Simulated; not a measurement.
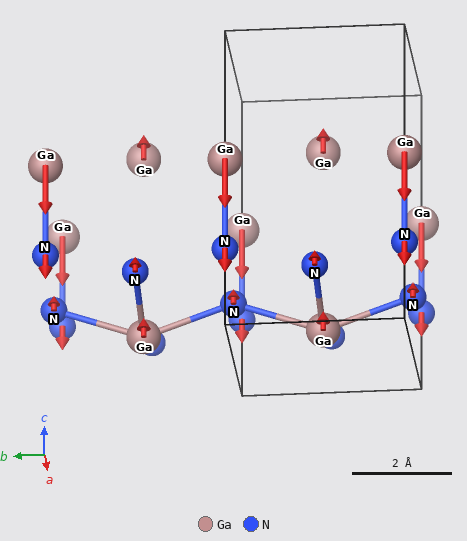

This is a relaxation of crystalline GaN (a generated structure, set up in P4mm) (coarse preliminary run). The starting structure is drawn; red arrows show the displacements (the part carried along by the change of the cell is left out), magnified 10 times.

The picture is a ball-and-stick view of the cell of the calculation, repeated 1 × 2 × 1 with one cell outlined, seen from a free direction.

The calculation used an electronic-structure code, DFT PBE, scalar-relativistic, plane waves, PAW. Settings: plane-wave cutoff 420 eV; k-point mesh 6 × 6 × 4; occupations gaussian; smearing width 0.1 eV; no spin polarisation; cell and atoms relaxed; force threshold 0.04 eV/Å; at most 70 steps.

**What did the optimiser do to the structure, and how much energy did it gain?**

The atom that moves furthest relative to the cell is a Ga atom (0.11 Å along −c). By element the largest moves are Ga 0.11 Å, N 0.05 Å. The drawn cell changes as follows: a = b 3.670 → 3.690 Å (+0.6 %), c 6.517 → 6.583 Å (+1.0 %); the volume changes by +2.1 %. Some distances before and after: Ga–N 1.984 → 1.948 Å, Ga–Ga 2.584 → 2.598 Å, Ga–N 1.949 → 1.958 Å. The space group stays P4mm (No. 99). After 2 accepted moves (3 points after the start) the energy has fallen by 7.0 meV per atom. The largest force component goes from 0.41 to 0.032 eV/Å. The pressure goes from 0.80 to 0.13 GPa. The SCF was repeated once at an unchanged geometry on a basis and grid sized afresh for the cell, which shifted the energy by 0.8 meV per atom at most. Cost: 67 s on 1 thread of Arm Neoverse N1, on a shared host, peak memory 0.4 GiB.

Limits of the set-up: without a dispersion correction the spacing of layers or molecules that only dispersion holds together is unreliable.
